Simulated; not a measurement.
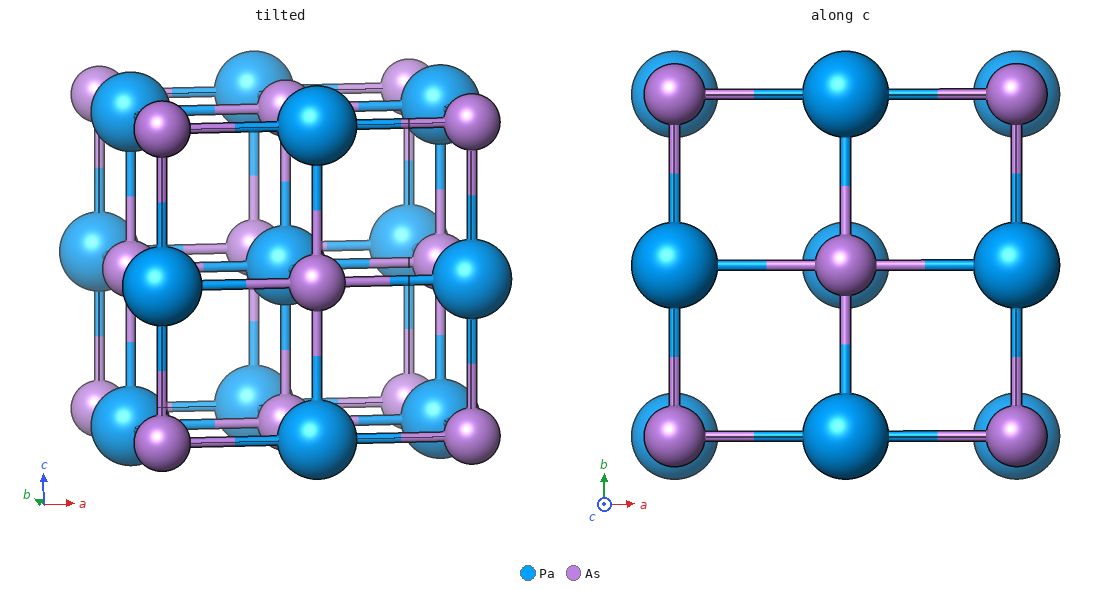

Structure drawing (ball-and-stick), viewed slightly off an axis and along the c axis. The wireframe shows the drawn cell (a repeat of the simulation cell).

PaAs, a = 5.789 Å, b = 5.789 Å, c = 5.789 Å, α = 89.97°, β = 89.97°, γ = 89.97°. Within 0.01 Å the space group is Fm-3m (No. 225), face-centred cubic: rock salt (NaCl type). Origin of the cell: a structure type filled with these elements by a generator (whether the compound takes this form wasn't checked). Earlier steps of the study may have refined or changed the cell and positions. The program was used for an electronic-structure calculation on it.

This one geometry was computed with an electronic-structure code (DFT, plane waves, PAW) at five levels of theory: LDA, PBE, r2SCAN, PBEsol and PBE with spin-orbit coupling.

> Which level gives the highest pressure at this volume, and what does that say about its equilibrium volume?

Highest: PBE (0.0 GPa) and PBE with spin-orbit coupling (0.1 GPa), which points to the largest equilibrium volume. Lowest, with the smallest volume: LDA (-6.1 GPa). Levels within 0.5 GPa of each other can't be told apart.

> How does the band gap change with the level of theory?

All levels give a metal.

> Collect the results in a table.

| level | cutoff (eV) | k-mesh of the run's cell | gap (eV) | pressure (GPa) |
| --- | --- | --- | --- | --- |
| LDA | 420 | 10×10×10 | metal | -6.1 |
| PBE | 420 | 10×10×10 | metal | 0.0 |
| r2SCAN | 500 | 10×10×10 | metal | -0.5 |
| PBEsol | 420 | 10×10×10 | metal | -4.2 |
| PBE with spin-orbit coupling | 420 | 10×10×10 | metal | 0.1 |

Gaps are taken on the k-mesh, the band path or extra points of each run.

Wall-clock times with 2 atoms in the input: PBE single point, 2.5 s; PBEsol single point, 9.7 s; LDA single point, 9.9 s; r2SCAN single point, 41 s; PBE single point with spin-orbit coupling, 1.7 min. They ran on 2 threads of Arm Neoverse V2. Launch command: `dft run input.yaml --threads 2 --pin off --max-ram 3072MiB --backend cpu --events-out ev --progress --plain --runs-dir out`. Each time covers all that its run computed. The hosts were shared with other jobs. The program was a development build.
